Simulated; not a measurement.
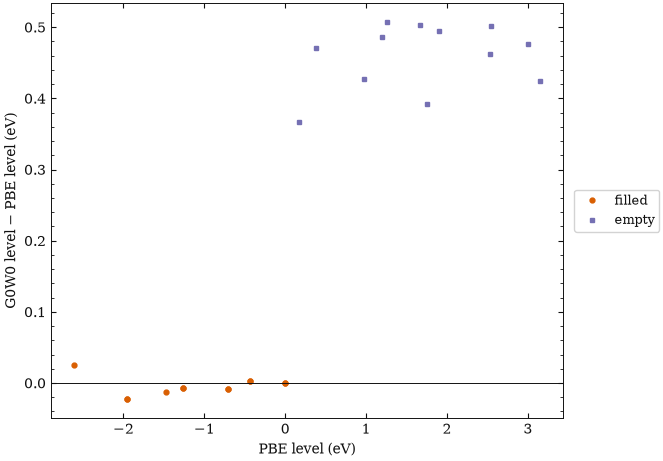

Change of each level from PBE to G0W0 against its PBE energy, both sets counted from their own valence top.

System: antifluorite-type Mg$_{2}$Si, space group Fm-3m (No. 225), 3 atoms in the primitive cell, relaxed with r2SCAN; cubic a = 6.338 Å. Starting point: PBE, norm-conserving set, no spin polarisation, no spin-orbit coupling, 4×4×4 k mesh, 1143 eV cutoff, fixed occupations. Many-body step: G0W0 with empty bands 349, screening cutoff 180 eV and frequency treatment contour deformation.

> By how much does the gap open?

Over the k points that were corrected, the smallest gap goes from 0.17 eV in PBE (Γ to X) to 0.53 eV in G0W0 (Γ to X), a change of +0.36 eV.

> What are the quasiparticle weights at the band edges?

The quasiparticle weight (renormalisation factor) lies between 0.72 and 0.76 for the top filled and first empty levels.

> Is the correction a rigid shift of the empty levels?

Counted from the valence top, the lowest empty level moves by +0.50 eV at Γ, +0.51 eV at L and +0.36 eV at X; over the 6 points that were corrected the shifts run from +0.36 to +0.51 eV: a spread of 0.15 eV on a mean of 0.46 eV, so one scissor shift describes this level only roughly.

```csv
k point,PBE direct gap (eV),G0W0 direct gap (eV)
Γ,1.90,2.40
L,1.97,2.48
X,2.13,2.52
```

The k mesh is coarse (spacing up to 0.43 Å⁻¹), so the values aren't converged. The GW screening of so narrow a gap isn't settled on this k mesh. The cell was built by a generator and needn't be a form met in nature. Bands, cutoffs and mesh are finite, so these values aren't at the basis limit.

Time and hardware: the run behind this (3 atoms in its input) took 24 s (wall time) on one NVIDIA H100 GPU, with 2 threads of AMD EPYC 7R13 (Zen 3). The host was shared with other jobs. The program was a development build.
